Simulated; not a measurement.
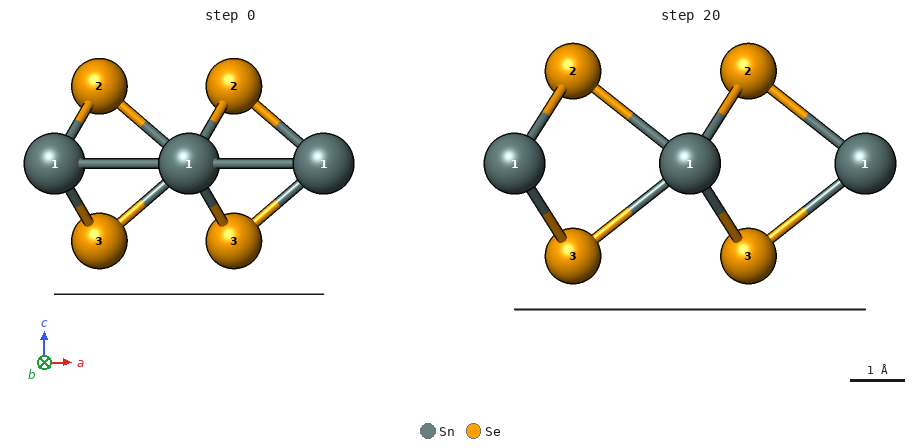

The structure of crystalline SnSe$_{2}$ (a generated structure, set up in P-6m2) (coarse preliminary run) before (left) and after (right) a relaxation, at one scale.

Style: ball-and-stick. Shown: the 2 × 2 repeat of the cell, outlined in the plane, without the vacuum, along the b axis.

These are results of an electronic-structure code, DFT PBE, scalar-relativistic, plane waves, PAW, not measurements.

Input
```yaml
crystal:
  lattice:
    - [2.90756111, 0.0, 0.0]
    - [-1.45378056, 2.51802178, 0.0]
    - [0.0, 0.0, 15.40422339]
  atoms:
    - { symbol: Sn, position: [0.0, 0.0, 0.0] }
    - { symbol: Se, position: [0.33333333, 0.66666667, 0.09401231] }
    - { symbol: Se, position: [0.33333333, 0.66666667, 0.90598769] }
basis:
  ecutwfc: 420
kpoints:
  mp_grid: { grid: [6, 6, 1] }
hamiltonian:
  xc: pbe
scf:
  occupations: { method: gaussian, width: 0.1 }
  lower_state_search: "off"
output:
  forces: true
  stress: true
  eigenvalues: true
relax:
  adjacent_minimum: "off"
  f_tol: 0.04
  max_steps: 70
  cell: { stress_tol: 0.4 }
```

Launched with:
```bash
dft run input.yaml --threads 1 --pin off --max-ram 2048MiB --backend cpu --events-out ev --progress --plain --runs-dir out
```

Summarise the run.

Answer. The energy falls by 13.151 eV per cell of the calculation in 18 accepted moves (20 points after the start). Largest force component: 17 eV/Å at the start, 0.0041 eV/Å at the end. The SCF was repeated twice at an unchanged geometry on a basis and grid sized afresh for the cell, which shifted the energy by 0.169 eV per cell of the calculation at most. The largest moves, 0.28 Å, are those of Se2 and Se3. Se2 goes along the normal (+c). Sn stays in place. In the plane the drawn cell goes a 5.815 → 7.586 Å (+30.4 %), b 5.815 → 7.586 Å (+30.4 %). Near-neighbour distances that change, for instance: Sn1–Sn1 2.908 → 3.793 Å, Se2–Se2 2.908 → 3.793 Å, Sn1–Se2 2.217 → 2.791 Å, Se2–Se3 2.896 → 3.462 Å. Among the angles between lasting bonds that change: Se2–Sn1–Se3 81.6° → 76.6°, Sn1–Se3–Sn1 82.0° → 85.6°, Se2–Sn1–Se2 82.0° → 85.6°. The space group stays P-6m2 (No. 187). Cost: 68 s on 1 thread of Intel(R) Xeon(R) Platinum 8375C CPU @ 2.90GHz (Ice Lake) (shared host), peak memory 0.41 GiB.

Limits of the set-up: without a dispersion correction the spacing of layers or molecules that only dispersion holds together is unreliable.
